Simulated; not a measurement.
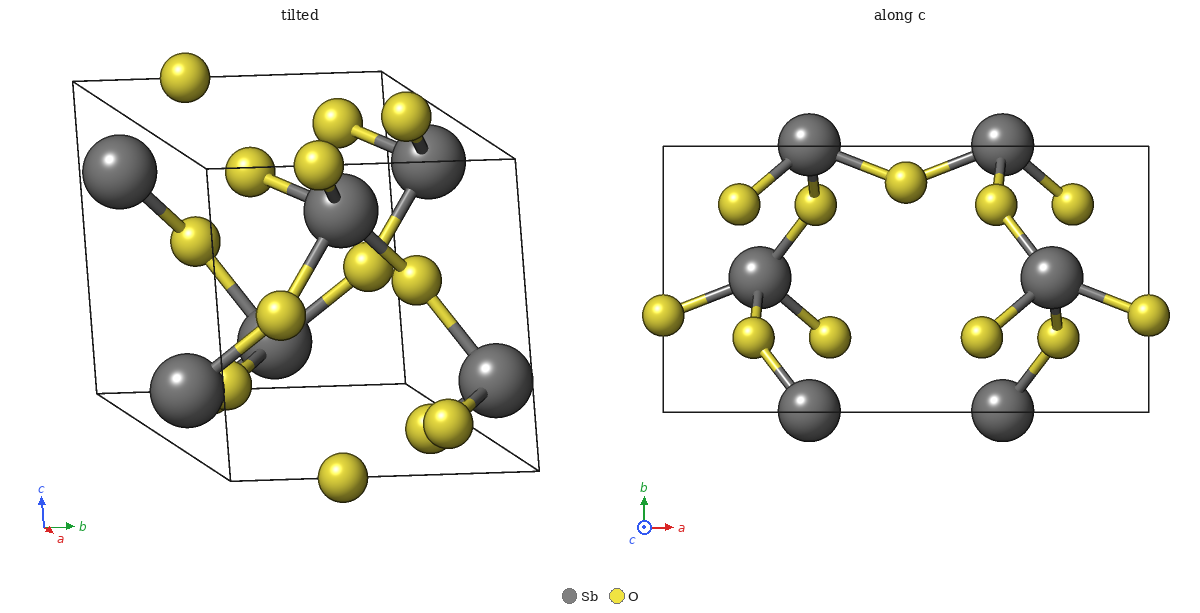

The crystal in a ball-and-stick representation, seen slightly off an axis and along the c axis. Lines trace the edges of the conventional unit cell. Cell: a = 9.53 Å, b = 4.89 Å, c = 4.95 Å, α = 90.00°, β = 110.32°, γ = 90.00°.

Origin of the cell: a structure type filled with these elements by a generator (whether the compound takes this form wasn't checked). Earlier steps of the study may have refined or changed the cell and positions. It was run through an electronic-structure code as a DFT input.

Question: What is this?

Answer: The compound is Sb$_{2}$O$_{5}$. It is base-centred monoclinic, space group C2 (No. 5). With Z = 2, the cell contains 4 Sb, 10 O. Around each Sb lie five O at about 1.9 to 2.0 Å. The O atoms are each bonded to two Sb in a bent arrangement at about 1.9 to 2.0 Å. The bonds build a three-dimensional framework.

Setup: DFT PBEsol, scalar-relativistic, plane waves, PAW; plane waves to 420 eV, k-points about 0.24 Å⁻¹ apart, Gaussian smearing of 0.02 eV, no spin polarisation.

Question: Is it conducting or gapped at this level?

Answer: A semiconductor at this level, with a gap of 1.05 eV, indirect.

Question: Give the Bader charge of each element.

Answer: Sb +2.83 e; O -1.14 to -1.10 e.

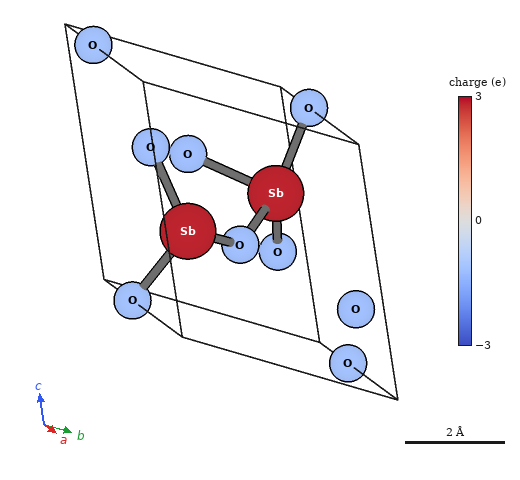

The atoms coloured by those charges. The run's cell of 7 atoms is drawn in a reduced setting, so axes and origin can differ from the first picture.

Question: Are forces and stress small enough to call this relaxed?

Answer: No. The largest force is 0.22 eV/Å, on O. The pressure is -3.9 GPa, so the cell would contract.

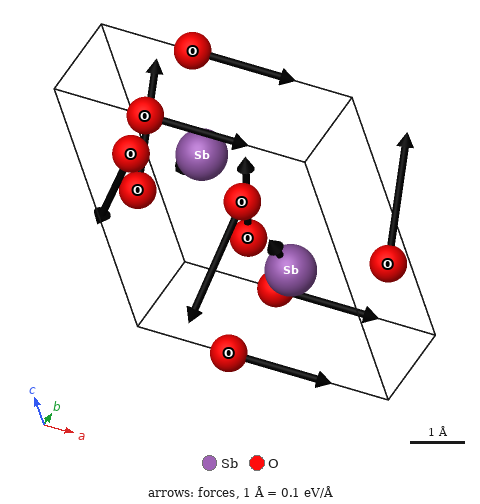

The forces as arrows. The run's cell of 7 atoms is drawn in a reduced setting, so axes and origin can differ from the first picture.

Run time: the PBEsol single point behind this (7 atoms in its input) took 4.4 min on one thread of Arm Neoverse V1, with a peak memory of 0.78 GiB. Command: `dft run input.yaml --threads 1 --pin off --max-ram 2560MiB --backend cpu --events-out ev --progress --plain --runs-dir out`. The host was shared with other jobs. The program was a development build.
